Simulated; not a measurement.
## Run report: NbN, geometry relaxation (part 1 of 2)

- system: NbN (Fm-3m, 2 atoms in the cell)
- method: DFT, PBE, PAW with the program's default frozen-core files, scalar-relativistic, no spin polarisation

The structure was built on a prototype by a generator; it need not be a known phase. It belongs to a series of runs on one base structure; here: bulk cell relaxed. Figures and captions count atoms from 1; the log counts them from 0 in places.

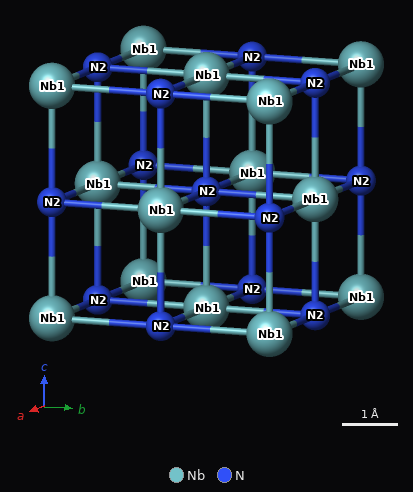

Figure 1. The structure as given in the input (ball-and-stick view of the cell 4 times as large as that of the calculation, set on its symmetry axes, seen slightly off an axis; atoms are numbered from 1 in the order of the input). Near neighbours in the crystal (not all of them lie inside the picture): Nb has 6 N at 2.15 Å; N has 6 Nb at 2.15 Å.

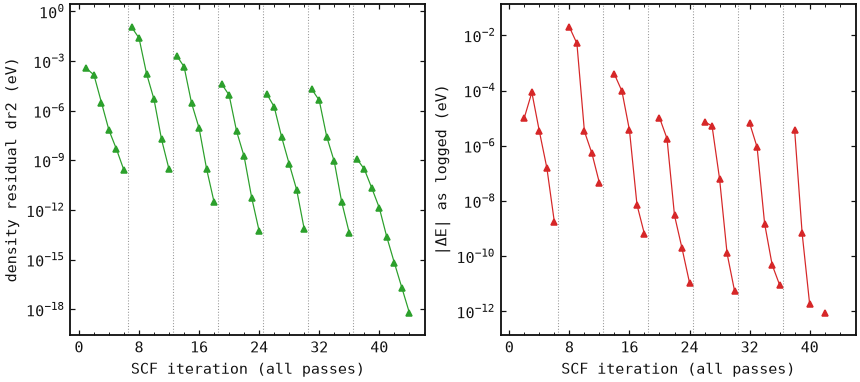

Figure 2. Convergence of the self-consistent field: density residual dr2 and size of the energy change against the SCF iteration. The dotted lines part the SCF passes of the relaxation: geometry steps, rejected trials and re-solves on a re-selected basis. The 7 passes take 6 to 8 iterations each, 44 in all.

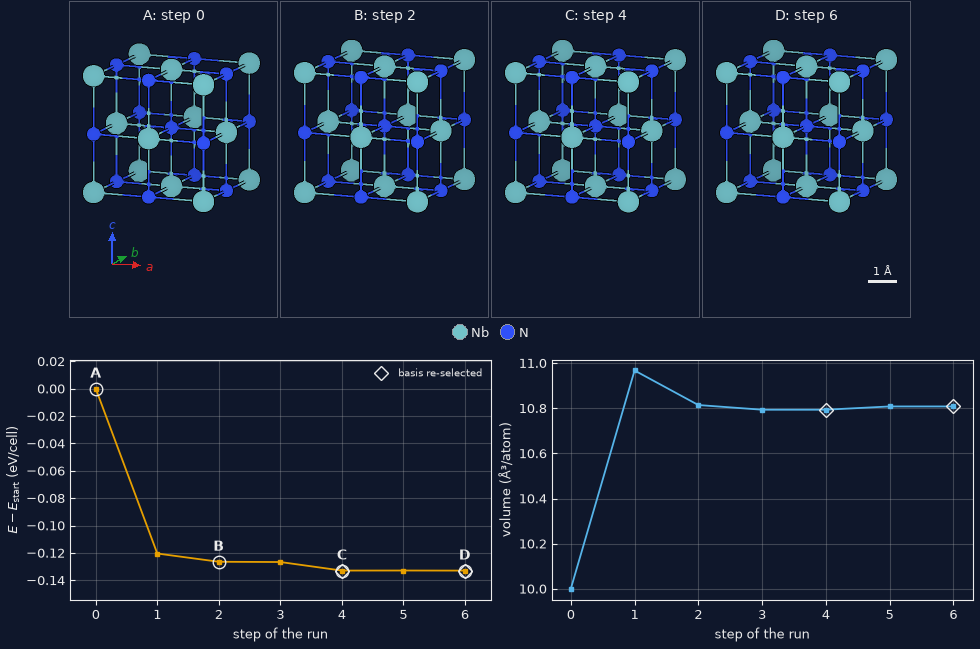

Figure 3. Frames of the relaxation (ball-and-stick view of the cell 4 times as large as that of the calculation, set on its symmetry axes, seen slightly off an axis) above the curves, on which the letters mark them (the first geometry is step 0 here and step 1 in the log).

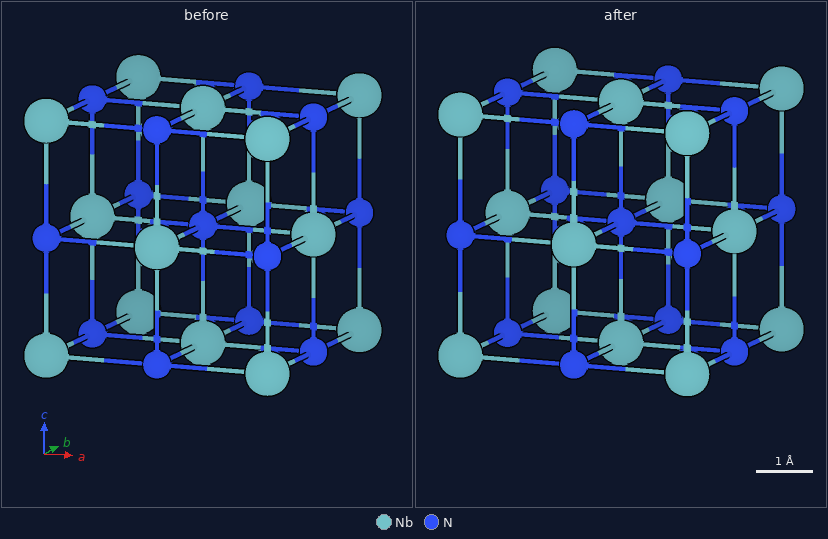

Figure 4. Before (left) and after (right) the relaxation, at one scale (ball-and-stick view of the cell 4 times as large as that of the calculation, set on its symmetry axes, seen slightly off an axis). No atom moves by more than 0.005 Å relative to the cell. Cell: a = b = c 4.309 → 4.422 Å (+2.6 %). Volume +8.1 %. Among the contacts that change: Nb1–N2 2.154 → 2.211 Å. The space group stays Fm-3m (No. 225). The energy falls by 0.133 eV per cell of the calculation in 4 geometry steps. All forces vanish by symmetry, so only the cell relaxes. Pressure: 28.25 GPa at the start and 0.01 GPa at the end. The energy change given includes the shifts at the re-selections in mid-walk, which come without any move. A last SCF at the same geometry on a re-selected plane-wave basis shifts the energy by −0.1 meV per cell of the calculation. (Atoms are counted from 1 in the order of the input.)

The input that produced these results follows, with the program's output.

Input:
```yaml
crystal:
  lattice:
    - [0.0, 2.15443469, 2.15443469]
    - [2.15443469, 0.0, 2.15443469]
    - [2.15443469, 2.15443469, 0.0]
  atoms:
    - { symbol: Nb, position: [0.0, 0.0, 0.0] }
    - { symbol: "N", position: [0.5, 0.5, 0.5] }
kpoints:
  mp_grid: { grid: [17, 17, 17] }
scf:
  occupations: { method: fermi_dirac, width: 0.1 }
hamiltonian:
  xc: pbe
  pseudopotentials: { kind: paw }
output:
  forces: true
  stress: true
relax:
  f_tol: 0.005
  max_steps: 40
  cell: {}
```

Launch command:
```bash
dft run input.yaml --threads 1 --pin off --max-ram 3584MiB --backend cpu --events-out ev --progress --plain --runs-dir out
```

What the program printed:
```
Engine: dft, x86_64-unknown-linux-gnu
Pseudopotentials: kind: paw
Pseudopotential: Nb, paw, valence charge 13, recommended cutoff 420 eV (normal), Nb.paw
Pseudopotential: N, paw, valence charge 5, recommended cutoff 420 eV (normal), N.paw
Functional definition: PBE
  parameter kappa = 0.804
  parameter beta = 0.06672455060314922
  exchange = pbe_x(kappa = kappa, mu = beta*pi^2/3)
  correlation = pbe_c(beta = beta)
Crystal: 2 atoms, lattice volume = 20.000 Å³
Basis set: ecut = 420 eV, 387 PW (Γ), exchange–correlation on 48×48×48 points (8 copies of the dense FFT grid, shifted against one another)
Bands: 13, of which v1, the nominal top of the filled ones, is band 9 counted from 1 (8 counted from 0)
Symmetry: 48 space group operations
Space group: Fm-3m (ITA 225), of the structure as read, at distance tolerance 2.7e-5 Å
k-points: 165 of 4913
Non-local potential: Nb, projectors of the file, l = 0: 3, l = 1: 2, l = 2: 2, l = 3: 1
Non-local potential: N, projectors of the file, l = 0: 2, l = 1: 2, l = 2: 1
PAW form: soft (Blöchl's): semilocal exchange-correlation on the pseudo side does not see the compensation charge
PAW one-centre angular grid: Nb, 590 points (default); XC on 64 Gauss nodes
PAW one-centre angular grid: N, 110 points (default); XC on 64 Gauss nodes
Initial density: superposition of atomic densities (neutral atoms: chi_scale 0, normalization atom), corrected by the library's trained network
Initial wavefunctions: pseudopotential atomic-orbital guess
Functional: x = pbe(κ = 0.804, μ = 0.2195149727645171), c = pbe(β = 0.06672455060314922)
SCF iter   1: F=—  HF=-4938.094097 eV  |F-HF|=—  |Δ(HF+E_count)|=         —  Δρ=2.06e-3  dr2=3.64e-4  ethr=1.77e-3  ⟨swp⟩=5.1  Hψ=25276  notcnv=0  defer=11
automatic band count: the SCF goes on with 17 bands, as 13 were too few: the levels above may hold too much charge
preconditioner: auto → none  [metal: Δε(μ)=0.011 eV  Ē_g=24.995 eV  σ=0.100 eV  W_gap=0.03  n_scr=8 (ndim 8)  ℏωp=33.2 eV  f_vac=0.000  D(μ)=0.83/eV (n_scr^D=8)  sad-step TF]
SCF iter   2: F=—  HF=-4938.094087 eV  |F-HF|=—  |Δ(HF+E_count)|=   1.05e-5  Δρ=1.22e-3  dr2=1.45e-4  ethr=2.02e-6  ⟨swp⟩=2.4  Hψ=5189  notcnv=0  defer=11
SCF iter   3: F=—  HF=-4938.094173 eV  |F-HF|=—  |Δ(HF+E_count)|=   8.62e-5  Δρ=1.37e-4  dr2=3.10e-6  ethr=8.05e-7  ⟨swp⟩=2.7  Hψ=3432  notcnv=0  defer=11
SCF iter   4: F=—  HF=-4938.094169 eV  |F-HF|=—  |Δ(HF+E_count)|=   3.34e-6  Δρ=3.37e-5  dr2=6.67e-8  ethr=1.72e-8  ⟨swp⟩=2.1  Hψ=3895  notcnv=0  defer=11
iter 5 did not close the SCF: its close was put off for the readings that it lacked (scf_convergence_deferred on its scf_iter line)
SCF iter   5: F=-4938.094170 eV  HF=-4938.094170 eV  |F-HF|=6.46e-11  |Δ(HF+E_count)|=   1.57e-7  Δρ=7.48e-6  dr2=4.76e-9  ethr=3.71e-10  ⟨swp⟩=2.3  Hψ=3596  notcnv=0  defer=11
SCF iter   6: F=-4938.094170 eV  HF=-4938.094170 eV  |F-HF|=1.82e-10  |Δ(HF+E_count)|=   1.71e-9  Δρ=1.59e-6  dr2=2.51e-10  ethr=2.64e-11  ⟨swp⟩=1.1  Hψ=7617  notcnv=0
SCF 1 converged in 6 iterations: F = -4938.094170 eV  dr2 = 2.51e-10
  greatest PAW one-centre occupation: 0.998 electrons in one spin orbital (limit 2), on the Nb atom at site 0 (counted from 0), in its partial waves of l = 0
relax step   1: F+E_penalty+E_count = -4938.09416966 eV  Δ(F+E_penalty+E_count) = +0.000e0 eV  max|allowed force component| = 7.100e-30 eV/Å  Δτ_max = 0.0000 Å  P = +28.251 GPa  Ω = 20.000 Å³  (6 SCF iters, dr2 threshold 1.00e-7 eV, accepted)
Crystal: 2 atoms, lattice volume = 21.935 Å³
Basis set: ecut = 420 eV, 411 PW (Γ), exchange–correlation on 48×48×48 points (8 copies of the dense FFT grid, shifted against one another)
Bands: 17, of which v1, the nominal top of the filled ones, is band 9 counted from 1 (8 counted from 0)
Initial density: handed on by an earlier stage of this run
Initial wavefunctions: those handed on with the density
iter 1 solved again at ethr=6.35e-4 eV; its pass at ethr=3.10e-3 eV (dr2=1.14e-1 eV) is discarded
SCF iter   1: F=—  HF=-4938.239734 eV  |F-HF|=—  |Δ(HF+E_count)|=         —  Δρ=2.18e-2  dr2=1.14e-1  ethr=6.35e-4  ⟨swp⟩=1.3  Hψ=18712  notcnv=0
preconditioner: auto → none  [metal: Δε(μ)=0.011 eV  Ē_g=14.523 eV  σ=0.100 eV  W_gap=0.03  n_scr=8 (ndim 8)  ℏωp=25.1 eV  f_vac=0.000  D(μ)=0.97/eV (n_scr^D=14)]
SCF iter   2: F=—  HF=-4938.219710 eV  |F-HF|=—  |Δ(HF+E_count)|=   2.00e-2  Δρ=9.56e-3  dr2=2.48e-2  ethr=6.35e-4  ⟨swp⟩=2.0  Hψ=3255  notcnv=0
SCF iter   3: F=—  HF=-4938.214612 eV  |F-HF|=—  |Δ(HF+E_count)|=   5.10e-3  Δρ=1.06e-3  dr2=1.78e-4  ethr=1.38e-4  ⟨swp⟩=1.1  Hψ=2876  notcnv=0
SCF iter   4: F=—  HF=-4938.214609 eV  |F-HF|=—  |Δ(HF+E_count)|=   3.34e-6  Δρ=1.69e-4  dr2=4.83e-6  ethr=9.89e-7  ⟨swp⟩=2.3  Hψ=3529  notcnv=0
iter 5 did not close the SCF: its close was put off for the readings that it lacked (scf_convergence_deferred on its scf_iter line)
SCF iter   5: F=-4938.214609 eV  HF=-4938.214609 eV  |F-HF|=4.10e-8  |Δ(HF+E_count)|=   5.32e-7  Δρ=1.95e-5  dr2=1.86e-8  ethr=2.68e-8  ⟨swp⟩=2.7  Hψ=4411  notcnv=0
SCF iter   6: F=-4938.214609 eV  HF=-4938.214609 eV  |F-HF|=9.28e-11  |Δ(HF+E_count)|=   4.46e-8  Δρ=1.50e-6  dr2=2.92e-10  ethr=1.04e-10  ⟨swp⟩=1.9  Hψ=7768  notcnv=0
SCF 2 converged in 6 iterations: F = -4938.214609 eV  dr2 = 2.92e-10
relax step   2: F+E_penalty+E_count = -4938.21460944 eV  Δ(F+E_penalty+E_count) = -1.204e-1 eV  max|allowed force component| = 4.898e-30 eV/Å  Δτ_max = 0.0000 Å  P = -4.841 GPa  Ω = 21.935 Å³  energy of the carried Pulay correction = -5.220e-3 eV  (6 SCF iters, dr2 threshold 2.00e-7 eV, accepted)
Crystal: 2 atoms, lattice volume = 21.629 Å³
iter 1 solved again at ethr=1.25e-5 eV; its pass at ethr=3.10e-3 eV (dr2=2.25e-3 eV) is discarded
SCF iter   1: F=—  HF=-4938.221124 eV  |F-HF|=—  |Δ(HF+E_count)|=         —  Δρ=3.05e-3  dr2=2.18e-3  ethr=1.25e-5  ⟨swp⟩=1.0  Hψ=14811  notcnv=0
preconditioner: auto → none  [metal: Δε(μ)=0.015 eV  Ē_g=14.799 eV  σ=0.100 eV  W_gap=0.04  n_scr=8 (ndim 8)  ℏωp=25.2 eV  f_vac=0.000  D(μ)=0.94/eV (n_scr^D=8)]
SCF iter   2: F=—  HF=-4938.220736 eV  |F-HF|=—  |Δ(HF+E_count)|=   3.89e-4  Δρ=1.31e-3  dr2=4.60e-4  ethr=1.21e-5  ⟨swp⟩=1.0  Hψ=2805  notcnv=0
SCF iter   3: F=—  HF=-4938.220641 eV  |F-HF|=—  |Δ(HF+E_count)|=   9.50e-5  Δρ=1.46e-4  dr2=2.88e-6  ethr=2.55e-6  ⟨swp⟩=1.1  Hψ=2888  notcnv=0
SCF iter   4: F=—  HF=-4938.220637 eV  |F-HF|=—  |Δ(HF+E_count)|=   3.66e-6  Δρ=2.46e-5  dr2=9.04e-8  ethr=1.60e-8  ⟨swp⟩=2.5  Hψ=3955  notcnv=0
iter 5 did not close the SCF: its close was put off for the readings that it lacked (scf_convergence_deferred on its scf_iter line)
SCF iter   5: F=-4938.220637 eV  HF=-4938.220637 eV  |F-HF|=5.92e-10  |Δ(HF+E_count)|=   7.34e-9  Δρ=2.63e-6  dr2=3.08e-10  ethr=5.02e-10  ⟨swp⟩=2.8  Hψ=4323  notcnv=0
SCF iter   6: F=-4938.220637 eV  HF=-4938.220637 eV  |F-HF|=9.09e-13  |Δ(HF+E_count)|=  6.23e-10  Δρ=1.79e-7  dr2=3.04e-12  ethr=1.71e-12  ⟨swp⟩=1.0  Hψ=7333  notcnv=0
SCF 3 converged in 6 iterations: F = -4938.220637 eV  dr2 = 3.04e-12
relax step   3: F+E_penalty+E_count = -4938.22063695 eV  Δ(F+E_penalty+E_count) = -6.028e-3 eV  max|allowed force component| = 8.217e-31 eV/Å  Δτ_max = 0.0000 Å  P = -0.587 GPa  Ω = 21.629 Å³  energy of the carried Pulay correction = -4.426e-3 eV  (6 SCF iters, dr2 threshold 2.00e-7 eV, accepted)
Crystal: 2 atoms, lattice volume = 21.587 Å³
iter 1 solved again at ethr=2.41e-7 eV; its pass at ethr=3.10e-3 eV (dr2=4.33e-5 eV) is discarded
```

The run behind this (2 atoms in its input) needed 18 s on one thread of AMD EPYC 7R43 (Zen 3), with a peak memory of 0.44 GiB. The host was shared, so the time is rough. The program was a development build.
